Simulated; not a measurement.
H4CO: several calculations on one system

**1. Relaxation**

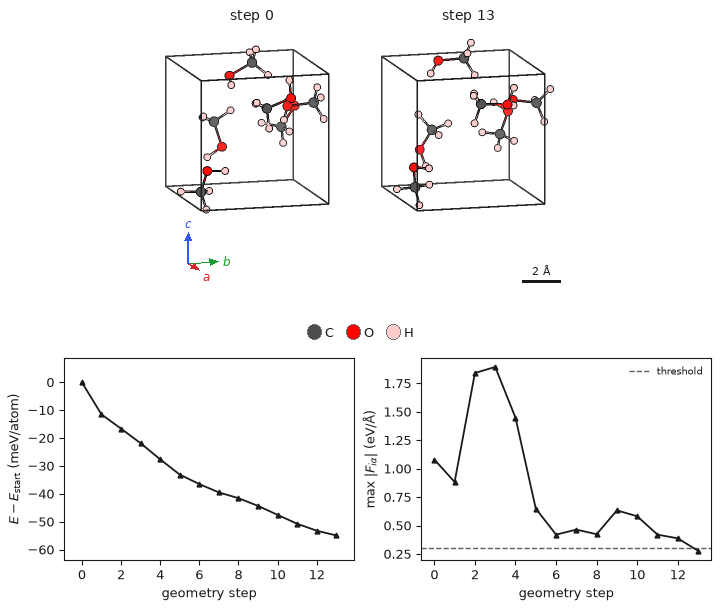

First and last geometry of a relaxation of an amorphous cell of composition H$_{4}$CO, with the history of the run. The picture is a ball-and-stick view of the cell of the calculation, seen slightly off an axis.

The cell holds 6 CH3OH. The run prepares the start of a later molecular dynamics calculation, from a guessed geometry.

Level of theory: DFT LDA, scalar-relativistic, plane waves, PAW. Settings: plane-wave cutoff 420 eV; k-point mesh 1 × 1 × 1; occupations fermi dirac; smearing width 0.05 eV; no spin polarisation; atoms relaxed in a fixed cell; force threshold 0.3 eV/Å; at most 15 steps.

Q: What do the curves and the structures tell?

A: It converged. The largest move is that of an H atom, 1.45 Å along [2 3 −3]. Largest moves by element: H 1.45 Å, O 1.16 Å, C 0.54 Å. The cell stays as it was. Among the contacts that change: H–O 0.970 → 1.005 Å, C–H 1.097 → 1.130 Å, C–O 1.423 → 1.393 Å, C–H 1.090 → 1.108 Å. Among the angles between lasting bonds that change: O–C–H 106.3° → 111.3°, O–C–H 112.3° → 108.2°, C–O–H 107.4° → 111.1°. The energy falls by 54.9 meV per atom in 13 geometry steps. The largest force component left free by the constraints goes from 1.1 to 0.28 eV/Å.

Limits of the set-up: the program's low-accuracy preset was used; the periodic images lie only 7.1 Å apart, so the values are limited by the cell's size.

**2. Dynamics**

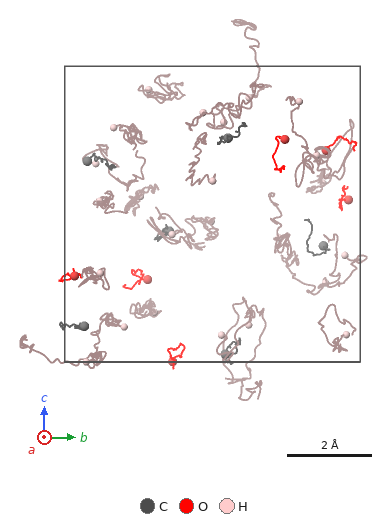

Molecular dynamics of a periodic cell with 6 CH3OH at 0.882 g/cm³, 225 fs long. Lines trace each atom's path, in the colour of its element; spheres stand at the starting positions. Seen along the a axis in the simulation cell.

Computed with DFT LDA, scalar-relativistic, plane waves, PAW. Set-up: plane-wave cutoff 420 eV; k-point mesh 1 × 1 × 1; Fermi-Dirac smearing 0.05 eV; low-accuracy preset; Langevin thermostat (NVT); set temperature 700 K; time step 0.75 fs; friction 0.02 per fs.

What do the traces tell about the motion?

Answer. Root-mean-square distances from the starting positions over the second half, with the common drift of all atoms taken out: H 1.13 Å, O 0.56 Å, C 0.53 Å. The heavy atoms stay within a fraction of a molecule's size of their starting places, while the hydrogen atoms travel further, as molecules turn; so short a run doesn't tell a liquid from a solid. Over the second half the temperature averages 732 K (spread ±90 K). The potential energy in the second half lies on average 71.6 meV per atom above the first frame.

Limits of the set-up: the program's low-accuracy preset was used; the periodic images lie only 7.1 Å apart, so the values are limited by the cell's size.

The run took 7.3 min on 1 thread of Arm Neoverse V1 (shared host), peak memory 0.36 GiB.

**3. Dynamics**

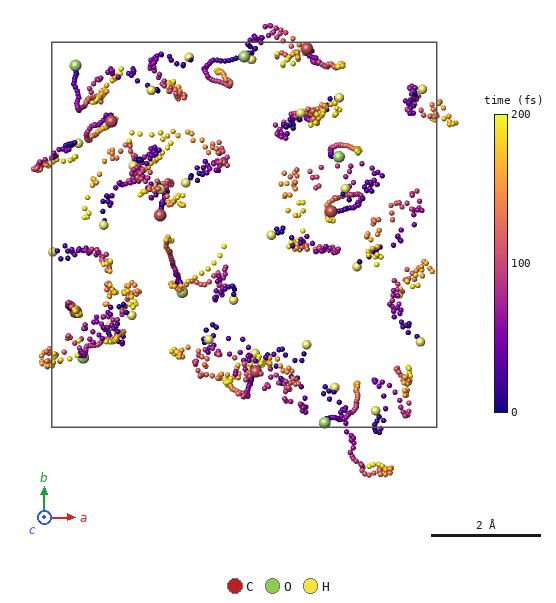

A Born-Oppenheimer molecular dynamics run of a periodic cell with 6 CH3OH at 0.882 g/cm³, 200 fs long. It starts from the last geometry of an earlier run, with fresh velocities. Dots mark each atom's position at evenly spaced times, coloured by time; spheres stand at the starting positions. Seen along the c axis in the simulation cell.

Method: DFT LDA, scalar-relativistic, plane waves, PAW. Run with plane-wave cutoff 420 eV; k-point mesh 1 × 1 × 1; Fermi-Dirac smearing 0.05 eV; low-accuracy preset; Nosé-Hoover thermostat (NVT); set temperature 700 K; time step 0.5 fs; thermostat time 50.0 fs.

### What do the traces tell about the motion?

In the second half of the run the atoms are, in the root-mean-square, this far from where they began (common drift taken out): H 1.36 Å, O 0.87 Å, C 0.63 Å. The heavy atoms stay within a fraction of a molecule's size of their starting places; so short a run doesn't tell a liquid from a solid. The conserved quantity stays between −0.38 and 0.078 meV per atom of its start. A straight-line fit has a slope that amounts to −0.16 meV per atom over 200 fs (0.2 % of the mean kinetic energy), and the ripple about it is 0.5 % of the kinetic energy's fluctuation. With a drift under 2 % and a ripple under 7 %, the integration is accurate.

Limits of the set-up: the program's low-accuracy preset was used; the periodic images lie only 7.1 Å apart, so the values are limited by the cell's size.
